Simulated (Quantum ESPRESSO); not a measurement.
## Electronic-structure run, with input and output: WC (part 2 of 2)

The same run, continued: WC (2 atoms in the cell); Kohn-Sham DFT of a periodic cell, vdW-DF-cx, SG15 PBE 1.2, no spin polarisation (Quantum ESPRESSO 7.5); cutoff 1020.43 eV, 10×10×10 k-mesh, fermi-dirac of 0.05 eV. The structure was made by swapping elements on the sites of another compound; it need not be a known phase.

### Output, continued
```
   -48.6581 -13.0002 -12.8721 -12.8385  -2.8252  -2.8127  -2.8101  -2.8095
    -2.7781  -2.7756  -2.7716  12.9735  19.4347  20.5244  20.5562  25.1977
    26.1158  30.2015  32.8818  33.4471  34.3317  35.9219  39.2794  42.2206

          k = 0.0000-0.1414 0.1414 (  1819 PWs)   bands (ev):

   -48.6633 -12.9033 -12.8449 -12.8246  -2.8284  -2.8130  -2.8118  -2.8114
    -2.7745  -2.7727  -2.7715  12.3826  19.6161  20.2463  20.3294  25.4104
    25.9404  29.9010  33.2898  33.7241  34.4169  37.7473  39.2370  41.3203

          k = 0.2828-0.0000 0.0000 (  1808 PWs)   bands (ev):

   -48.6591 -12.9500 -12.8672 -12.8672  -2.8254  -2.8119  -2.8107  -2.8107
    -2.7757  -2.7742  -2.7742  12.8679  19.0684  20.7735  20.7735  24.4325
    26.4430  30.9462  33.1986  33.1986  33.8395  38.1426  39.3785  39.3785

          k = 0.3536 0.0707-0.0707 (  1802 PWs)   bands (ev):

   -48.6545 -13.0268 -12.8893 -12.8886  -2.8224  -2.8116  -2.8093  -2.8090
    -2.7790  -2.7764  -2.7745  13.3973  18.8718  21.0687  21.1476  24.2038
    26.6876  30.6356  32.4016  33.0767  33.7753  37.1173  39.8540  40.5229

          k = 0.4243 0.1414-0.1414 (  1798 PWs)   bands (ev):

   -48.6496 -13.1081 -12.9189 -12.9033  -2.8198  -2.8108  -2.8077  -2.8074
    -2.7820  -2.7795  -2.7744  13.9327  19.0472  21.0939  21.3961  24.7092
    27.0027  28.5783  31.3745  33.1078  34.2530  36.7995  40.9088  41.5460

          k =-0.2121-0.4950 0.4950 (  1793 PWs)   bands (ev):

   -48.6464 -13.1576 -12.9503 -12.9056  -2.8187  -2.8096  -2.8068  -2.8064
    -2.7832  -2.7823  -2.7743  14.2548  19.5600  21.0024  21.4515  25.2700
    26.9500  27.3084  30.9971  32.2376  34.2276  37.9215  41.3254  41.8451

          k =-0.1414-0.4243 0.4243 (  1802 PWs)   bands (ev):

   -48.6460 -13.1589 -12.9700 -12.8947  -2.8187  -2.8097  -2.8069  -2.8060
    -2.7837  -2.7823  -2.7742  14.2904  20.0334  20.6721  21.3696  25.3849
    26.1524  27.8667  31.3517  31.8417  34.1691  37.9895  40.7114  42.3432

          k =-0.0707-0.3536 0.3536 (  1804 PWs)   bands (ev):

   -48.6486 -13.1174 -12.9646 -12.8747  -2.8197  -2.8112  -2.8073  -2.8065
    -2.7833  -2.7798  -2.7740  14.0363  19.9194  20.3940  21.1729  25.3374
    26.5718  27.9243  31.6433  33.1180  34.3483  36.3676  39.9450  42.7629

          k = 0.0000-0.2828 0.2828 (  1809 PWs)   bands (ev):

   -48.6532 -13.0572 -12.9271 -12.8532  -2.8222  -2.8122  -2.8086  -2.8078
    -2.7811  -2.7769  -2.7733  13.5326  19.4725  20.5775  20.8529  25.0115
    26.6805  28.9957  32.4984  33.8295  34.0572  35.8250  38.8833  43.2724

          k = 0.4243 0.0000-0.0000 (  1808 PWs)   bands (ev):

   -48.6511 -13.0655 -12.9130 -12.9130  -2.8198  -2.8107  -2.8085  -2.8085
    -2.7800  -2.7772  -2.7772  13.7839  18.5231  21.6677  21.6677  23.5976
    26.9704  31.0807  31.5662  31.5662  34.3094  38.4091  40.2331  40.2331

          k = 0.4950 0.0707-0.0707 (  1799 PWs)   bands (ev):

   -48.6472 -13.1185 -12.9417 -12.9300  -2.8172  -2.8103  -2.8073  -2.8073
    -2.7824  -2.7791  -2.7777  14.2072  18.5066  21.8580  22.0741  23.8723
    27.2259  28.9451  30.6474  31.6858  35.4281  38.2713  41.0852  41.3235

          k =-0.1414-0.5657 0.5657 (  1800 PWs)   bands (ev):

   -48.6444 -13.1443 -12.9862 -12.9332  -2.8157  -2.8097  -2.8067  -2.8062
    -2.7836  -2.7815  -2.7776  14.5019  18.8719  21.7795  22.1929  24.3532
    27.0946  27.4259  30.3909  31.5862  36.2299  38.4255  40.7985  41.6227

          k =-0.0707-0.4950 0.4950 (  1809 PWs)   bands (ev):

   -48.6436 -13.1291 -13.0338 -12.9215  -2.8156  -2.8095  -2.8069  -2.8055
    -2.7835  -2.7830  -2.7772  14.5783  19.4233  21.5863  22.0284  24.0057
    26.3310  27.9674  31.1074  31.2107  36.2646  38.2941  40.1628  41.7623

          k =-0.0000-0.4243 0.4243 (  1802 PWs)   bands (ev):

   -48.6452 -13.1090 -13.0357 -12.8992  -2.8170  -2.8105  -2.8068  -2.8056
    -2.7841  -2.7812  -2.7762  14.4154  19.9430  20.6952  21.6532  24.9084
    25.6201  28.4992  30.9441  32.3300  36.1863  36.4661  40.2054  42.0562

          k = 0.5657-0.0000 0.0000 (  1772 PWs)   bands (ev):

   -48.6446 -13.1560 -12.9499 -12.9499  -2.8150  -2.8099  -2.8067  -2.8067
    -2.7835  -2.7795  -2.7795  14.4704  18.2512  22.6814  22.6814  23.4679
    27.4488  29.0995  29.7793  29.7793  36.6371  39.6116  41.4131  41.9360

          k =-0.0707-0.6364 0.6364 (  1793 PWs)   bands (ev):

   -48.6428 -13.1725 -12.9750 -12.9555  -2.8137  -2.8098  -2.8063  -2.8060
    -2.7843  -2.7807  -2.7798  14.6526  18.3676  22.7592  22.9066  23.8142
    27.3779  27.6384  29.5043  30.0426  37.8582  39.5799  40.3092  42.1961

          k = 0.0000-0.5657 0.5657 (  1816 PWs)   bands (ev):

   -48.6424 -13.1511 -13.0186 -12.9446  -2.8137  -2.8095  -2.8066  -2.8056
    -2.7840  -2.7823  -2.7791  14.7021  18.8080  22.6340  22.7437  23.3029
    26.8018  27.5705  30.2496  30.5936  38.1232  38.8353  39.6895  41.8037

          k =-0.7071 0.0000 0.0000 (  1772 PWs)   bands (ev):

   -48.6422 -13.1898 -12.9639 -12.9639  -2.8130  -2.8098  -2.8060  -2.8060
    -2.7848  -2.7804  -2.7804  14.6980  18.1860  23.2181  23.2181  23.7174
    27.6468  27.9881  28.9422  28.9422  38.9133  39.4512  40.3476  42.9849

          k = 0.2828 0.1414 0.0000 (  1810 PWs)   bands (ev):

   -48.6575 -12.9914 -12.8838 -12.8517  -2.8246  -2.8124  -2.8101  -2.8095
    -2.7781  -2.7750  -2.7731  13.0511  19.2017  20.6810  20.7561  24.7278
    26.3785  30.5077  32.8149  33.2772  34.1994  36.7477  38.8562  41.6105

          k = 0.3536 0.2121-0.0707 (  1816 PWs)   bands (ev):

   -48.6522 -13.0761 -12.9178 -12.8692  -2.8216  -2.8117  -2.8084  -2.8078
    -2.7813  -2.7779  -2.7734  13.6415  19.2778  20.7214  21.0926  24.8659
    26.7772  29.0037  32.1837  33.6984  33.8339  36.0712  39.6106  42.6086

          k =-0.2828-0.4243 0.5657 (  1808 PWs)   bands (ev):

   -48.6480 -13.1465 -12.9379 -12.8877  -2.8198  -2.8103  -2.8071  -2.8066
    -2.7832  -2.7811  -2.7734  14.0797  19.7515  20.5900  21.3101  25.4664
    26.7697  27.6843  31.3030  32.7025  33.8239  37.1357  40.7983  42.4640

          k =-0.2121-0.3536 0.4950 (  1806 PWs)   bands (ev):

   -48.6464 -13.1735 -12.9442 -12.8959  -2.8194  -2.8094  -2.8068  -2.8062
    -2.7833  -2.7828  -2.7734  14.2293  20.1787  20.4348  21.3886  25.5243
    26.7009  27.3979  31.5223  31.5729  33.6656  38.1537  41.2511  42.2107

          k = 0.4243 0.1414-0.0000 (  1807 PWs)   bands (ev):

   -48.6502 -13.0815 -12.9317 -12.9010  -2.8196  -2.8111  -2.8081  -2.8077
    -2.7815  -2.7778  -2.7761  13.8805  18.7921  21.1905  21.6517  24.1807
    27.0043  29.2549  31.5542  32.9283  34.4649  37.2033  39.8141  41.9618

          k =-0.2121-0.4950 0.6364 (  1812 PWs)   bands (ev):

   -48.6464 -13.1257 -12.9701 -12.9176  -2.8174  -2.8103  -2.8070  -2.8065
    -2.7833  -2.7803  -2.7765  14.2977  19.1037  21.0360  22.0416  24.6109
    26.8697  27.8968  30.7702  32.5153  35.4339  37.4055  40.3882  41.9305

          k =-0.1414-0.4243 0.5657 (  1804 PWs)   bands (ev):

   -48.6444 -13.1406 -13.0021 -12.9223  -2.8165  -2.8094  -2.8068  -2.8058
    -2.7835  -2.7826  -2.7765  14.4955  19.6398  20.8486  22.1835  24.3968
    26.6219  27.5725  30.9537  31.8157  35.4870  38.4262  40.3665  41.5161

          k =-0.0707-0.3536 0.4950 (  1803 PWs)   bands (ev):

   -48.6450 -13.1272 -13.0125 -12.9099  -2.8169  -2.8100  -2.8068  -2.8058
    -2.7840  -2.7817  -2.7762  14.4366  20.0147  20.3951  22.0057  24.6595
    26.0717  28.1318  30.9282  32.2199  35.5074  37.5471  40.2426  41.8243

          k = 0.0000-0.2828 0.4243 (  1807 PWs)   bands (ev):

   -48.6480 -13.1046 -12.9798 -12.8883  -2.8187  -2.8112  -2.8073  -2.8065
    -2.7833  -2.7793  -2.7754  14.1237  19.5847  20.5006  21.5850  24.9469
    26.6405  28.0331  31.3956  33.1626  35.1711  36.2153  39.7689  42.4519

          k =-0.1414-0.5657 0.7071 (  1792 PWs)   bands (ev):

   -48.6444 -13.1466 -12.9700 -12.9464  -2.8151  -2.8100  -2.8066  -2.8064
    -2.7837  -2.7800  -2.7791  14.5065  18.5790  21.8667  22.7036  24.0244
    27.0760  28.0032  29.9454  31.2715  36.7054  38.6203  40.6778  41.6959

          k =-0.0707-0.4950 0.6364 (  1798 PWs)   bands (ev):

   -48.6428 -13.1420 -13.0127 -12.9505  -2.8141  -2.8096  -2.8065  -2.8058
    -2.7839  -2.7818  -2.7792  14.6752  18.9873  21.7491  22.9028  23.7506
    26.5925  27.6873  30.0177  31.3609  37.5439  38.8377  39.8739  41.1801

          k =-0.0000-0.4243 0.5657 (  1801 PWs)   bands (ev):

   -48.6430 -13.1101 -13.0552 -12.9351  -2.8147  -2.8096  -2.8068  -2.8055
    -2.7835  -2.7827  -2.7784  14.6566  19.5381  21.1919  22.7280  23.5481
    26.2703  28.0188  30.5257  31.6644  37.4112  37.7769  39.9349  41.2583

          k =-0.7071 0.1414 0.0000 (  1790 PWs)   bands (ev):

   -48.6422 -13.1699 -12.9845 -12.9648  -2.8131  -2.8097  -2.8061  -2.8060
    -2.7844  -2.7808  -2.7805  14.7187  18.5192  22.6599  23.0062  23.7926
    26.8021  27.7890  29.2791  30.4486  38.8259  39.2591  39.6799  41.5115

          k =-0.1414-0.4243 0.7071 (  1807 PWs)   bands (ev):

   -48.6438 -13.1213 -13.0206 -12.9389  -2.8152  -2.8099  -2.8066  -2.8059
    -2.7839  -2.7812  -2.7785  14.5850  19.4769  20.8286  22.7394  24.0517
    26.2530  28.0187  30.3240  32.1177  37.0364  37.5665  40.0270  41.3146

          k =-0.0707-0.3536 0.6364 (  1800 PWs)   bands (ev):

   -48.6428 -13.1106 -13.0459 -12.9500  -2.8143  -2.8095  -2.8066  -2.8057
    -2.7834  -2.7825  -2.7791  14.6896  19.7427  20.7971  22.9441  23.5729
    26.3579  27.7765  30.3290  31.9363  37.2705  38.6237  39.5569  40.7650

          k =-0.7071 0.2828 0.0000 (  1800 PWs)   bands (ev):

   -48.6421 -13.1210 -13.0345 -12.9663  -2.8133  -2.8096  -2.8062  -2.8060
    -2.7835  -2.7818  -2.7806  14.7528  19.3780  21.3909  22.7304  23.8683
    26.2302  27.8235  29.8398  31.7940  38.6972  38.9498  39.0271  40.1914

     the Fermi energy is    25.9971 ev

!    total energy              =    -555.15994195 Ry
     estimated scf accuracy    <          1.1E-10 Ry
     smearing contrib. (-TS)   =      -0.00044478 Ry
     internal energy E=F+TS    =    -555.15949717 Ry

     The total energy is F=E-TS. E is the sum of the following terms:
     one-electron contribution =    -193.09061533 Ry
     hartree contribution      =     126.10230399 Ry
     xc contribution           =     -45.96328665 Ry
     ewald contribution        =    -442.20789917 Ry

     convergence has been achieved in   9 iterations

     Forces acting on atoms (cartesian axes, Ry/au):

     atom    1 type  1   force =     0.00000000    0.00000000   -0.00000000
     atom    2 type  2   force =    -0.00000000   -0.00000000    0.00000000

     Total force =     0.000000     Total SCF correction =     0.000000

     Computing stress (Cartesian axis) and pressure

          total   stress  (Ry/bohr**3)                   (kbar)     P=       97.08
   0.00065993   0.00000000   0.00000000           97.08        0.00        0.00
   0.00000000   0.00065993  -0.00000000            0.00       97.08       -0.00
   0.00000000  -0.00000000   0.00065993            0.00       -0.00       97.08

=------------------------------------------------------------------------------=
   JOB DONE.
=------------------------------------------------------------------------------=
```

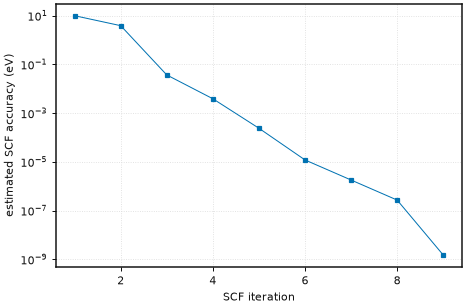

**Figure 1.** Convergence of the self-consistent field: estimated SCF accuracy against the iteration. The field takes 9 iterations in all.

The run was set up as follows.

### Input file
```
&CONTROL
  calculation = 'scf'
  prefix = 'pwscf'
  outdir = './tmp'
  pseudo_dir = './pseudo'
  tprnfor = .true.
  tstress = .true.
  disk_io = 'low'
/
&SYSTEM
  ibrav = 0
  nat = 2
  ntyp = 2
  ecutwfc = 75
  nbnd = 24
  input_dft = 'vdw-df-cx'
  occupations = 'smearing'
  smearing = 'fd'
  degauss = 0.00367493
/
&ELECTRONS
  conv_thr = 4d-10
  electron_maxstep = 120
  mixing_beta = 0.5
/
ATOMIC_SPECIES
W    183.8400 W_ONCV_PBE-1.2.upf
C     12.0110 C_ONCV_PBE-1.2.upf
CELL_PARAMETERS angstrom
   0.0000000000    2.3021091000    2.3021091000
   2.3021091000    0.0000000000    2.3021091000
   2.3021091000    2.3021091000    0.0000000000
ATOMIC_POSITIONS crystal
W      0.0000000000    0.0000000000    0.0000000000
C      0.7500000000    0.7500000000    0.7500000000
K_POINTS automatic
10 10 10 0 0 0
```

### File bands.in
```
&CONTROL
  calculation = 'bands'
  prefix = 'pwscf'
  outdir = './tmp'
  pseudo_dir = './pseudo'
  disk_io = 'low'
  verbosity = 'high'
/
&SYSTEM
  ibrav = 0
  nat = 2
  ntyp = 2
  ecutwfc = 75
  nbnd = 24
  input_dft = 'vdw-df-cx'
  occupations = 'smearing'
  smearing = 'fd'
  degauss = 0.00367493
/
&ELECTRONS
  conv_thr = 1d-08
  electron_maxstep = 120
  mixing_beta = 0.5
  diago_full_acc = .true.
/
ATOMIC_SPECIES
W    183.8400 W_ONCV_PBE-1.2.upf
C     12.0110 C_ONCV_PBE-1.2.upf
CELL_PARAMETERS angstrom
   0.0000000000    2.3021091000    2.3021091000
   2.3021091000    0.0000000000    2.3021091000
   2.3021091000    2.3021091000    0.0000000000
ATOMIC_POSITIONS crystal
W      0.0000000000    0.0000000000    0.0000000000
C      0.7500000000    0.7500000000    0.7500000000
K_POINTS crystal
60
 0.0000000000  0.0000000000  0.0000000000 1
 0.0625000000  0.0000000000  0.0625000000 1
 0.1250000000  0.0000000000  0.1250000000 1
 0.1875000000  0.0000000000  0.1875000000 1
 0.2500000000  0.0000000000  0.2500000000 1
 0.3125000000  0.0000000000  0.3125000000 1
 0.3750000000  0.0000000000  0.3750000000 1
 0.4375000000  0.0000000000  0.4375000000 1
 0.5000000000  0.0000000000  0.5000000000 1
 0.5000000000  0.0625000000  0.5625000000 1
 0.5000000000  0.1250000000  0.6250000000 1
 0.5000000000  0.1875000000  0.6875000000 1
 0.5000000000  0.2500000000  0.7500000000 1
 0.4375000000  0.3125000000  0.7500000000 1
 0.3750000000  0.3750000000  0.7500000000 1
 0.3375000000  0.3375000000  0.6750000000 1
 0.3000000000  0.3000000000  0.6000000000 1
 0.2625000000  0.2625000000  0.5250000000 1
 0.2250000000  0.2250000000  0.4500000000 1
 0.1875000000  0.1875000000  0.3750000000 1
 0.1500000000  0.1500000000  0.3000000000 1
 0.1125000000  0.1125000000  0.2250000000 1
 0.0750000000  0.0750000000  0.1500000000 1
 0.0375000000  0.0375000000  0.0750000000 1
 0.0000000000  0.0000000000  0.0000000000 1
 0.0625000000  0.0625000000  0.0625000000 1
 0.1250000000  0.1250000000  0.1250000000 1
 0.1875000000  0.1875000000  0.1875000000 1
 0.2500000000  0.2500000000  0.2500000000 1
 0.3125000000  0.3125000000  0.3125000000 1
 0.3750000000  0.3750000000  0.3750000000 1
 0.4375000000  0.4375000000  0.4375000000 1
 0.5000000000  0.5000000000  0.5000000000 1
 0.5250000000  0.4500000000  0.5250000000 1
 0.5500000000  0.4000000000  0.5500000000 1
 0.5750000000  0.3500000000  0.5750000000 1
 0.6000000000  0.3000000000  0.6000000000 1
 0.6250000000  0.2500000000  0.6250000000 1
 0.5833333333  0.2500000000  0.6666666667 1
 0.5416666667  0.2500000000  0.7083333333 1
 0.5000000000  0.2500000000  0.7500000000 1
 0.5000000000  0.2857142857  0.7142857143 1
 0.5000000000  0.3214285714  0.6785714286 1
 0.5000000000  0.3571428571  0.6428571429 1
 0.5000000000  0.3928571429  0.6071428571 1
 0.5000000000  0.4285714286  0.5714285714 1
 0.5000000000  0.4642857143  0.5357142857 1
 0.5000000000  0.5000000000  0.5000000000 1
 0.4821428571  0.4821428571  0.5357142857 1
 0.4642857143  0.4642857143  0.5714285714 1
 0.4464285714  0.4464285714  0.6071428571 1
 0.4285714286  0.4285714286  0.6428571429 1
 0.4107142857  0.4107142857  0.6785714286 1
 0.3928571429  0.3928571429  0.7142857143 1
 0.3750000000  0.3750000000  0.7500000000 1
 0.6250000000  0.2500000000  0.6250000000 1
 0.5937500000  0.1875000000  0.5937500000 1
 0.5625000000  0.1250000000  0.5625000000 1
 0.5312500000  0.0625000000  0.5312500000 1
 0.5000000000  0.0000000000  0.5000000000 1
```

Command:
```bash
OMP_NUM_THREADS=1 pw.x -in pw.in > pw.out
OMP_NUM_THREADS=1 pw.x -in bands.in > bands.out
```

### Summary

| quantity | value |
| --- | --- |
| outcome | converged |
| space group (tolerance 0.01 Å) | F-43m (216) |
| electrons treated | 32 |
| free energy | −7553.3358 eV |
| Fermi energy | 25.997 eV |
| gap on the k-point mesh | none (metallic) |
| pressure | 9.71 GPa |
| largest force (length of the vector) | under 0.001 eV/Å |
| hardware | 1 thread of Intel Xeon (Granite Rapids), 16 GiB of memory available, shared host |
| wall time | 2.6 min |
| peak memory | 0.1 GiB |

### Notes

Further notes kept with the run: potentials made for another functional. Points of doubt noted for this run: potentials made for another functional. Spin–orbit coupling is left out, which matters for W. The cell is under a pressure of 9.7 GPa at this level, so it is not at its volume of zero pressure.
